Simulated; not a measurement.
SiO2

Input file:

```
crystal:
  lattice:
    - [0.0, 3.7289087686, 3.7289087686]
    - [3.7289087686, 0.0, 3.7289087686]
    - [3.7289087686, 3.7289087686, 0.0]
  atoms:
    - { symbol: Si, position: [0.75, 0.75, 0.75] }
    - { symbol: Si, position: [0.5, 0.5, 0.5] }
    - { symbol: O, position: [0.625, 0.125, 0.625] }
    - { symbol: O, position: [0.625, 0.625, 0.125] }
    - { symbol: O, position: [0.625, 0.625, 0.625] }
    - { symbol: O, position: [0.125, 0.625, 0.625] }
basis:
  ecutwfc: 420
kpoints:
  mp_grid: { grid: [6, 6, 6] }
hamiltonian:
  xc: pbe
scf:
  occupations: { method: gaussian, width: 0.02 }
output:
  forces: true
  stress: true
  eigenvalues: true
  write_density: true
  write_potential: true
  elf: true
  volumetric_format: npy
relax:
  adjacent_minimum: "off"
  f_tol: 0.01
  max_steps: 80
  cell: { stress_tol: 0.05 }
```

Launched as:

```sh
dft run input.yaml --threads 1 --pin off --max-ram 2048MiB --backend cpu --events-out ev --progress --plain --runs-dir out
```

Below, planes, directions and counts refer to the conventional cell (a = 7.46 Å, b = 7.46 Å, c = 7.46 Å, α = 90.00°, β = 90.00°, γ = 90.00°).

The fields are those of the run's last geometry, not of the input's.

Space group Fd-3m; a structure generated by program, which may or may not match a known phase.

Level of theory: DFT PBE, scalar-relativistic, plane waves, PAW.

What will maps of the valence pseudo-density and electron localisation function show?

Si–O (1.62 Å): the density is about 1.2 e/Å³ at the midpoint; the ELF peaks at about 0.85 between the atoms; a polar covalent bond.

Does the calculation make it a metal, or give it a gap?

It is gapped, with a Kohn–Sham gap of 5.4 eV at the computed k-points, an upper bound to the gap of this method.

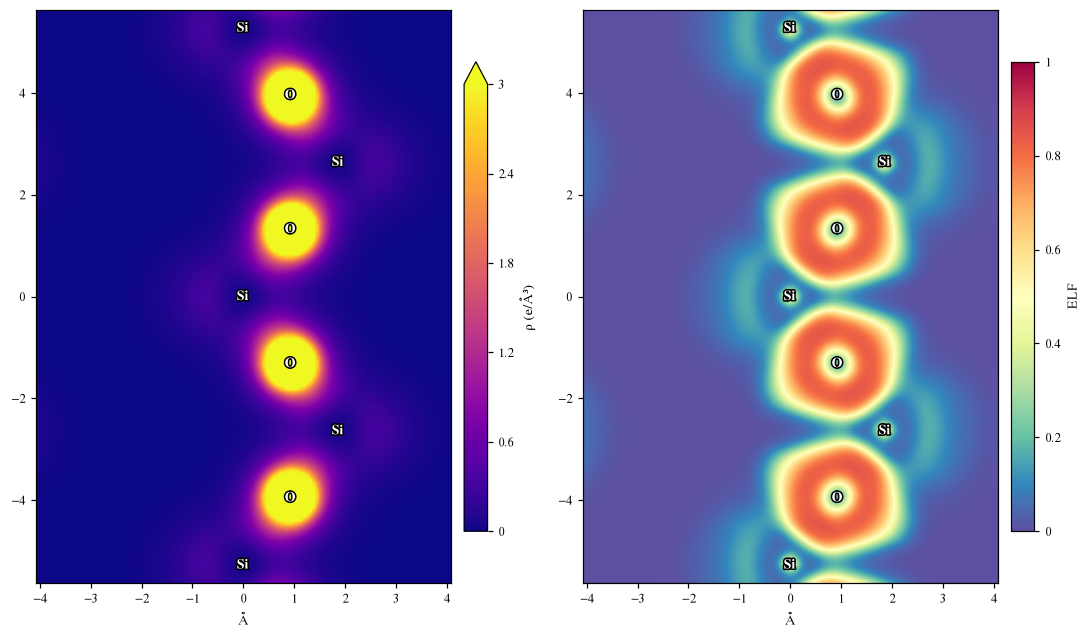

Computed valence pseudo-density and electron localisation function on the (011) plane of the conventional cell, in this order. 

In a PAW calculation such maps are meaningful between the atoms, not at the nuclei.

Run time: the PBE cell relaxation behind this (6 atoms in its input) needed 11 s on one thread of Arm Neoverse V2, with a peak memory of 0.35 GiB. The host was shared, and the program was a development build.
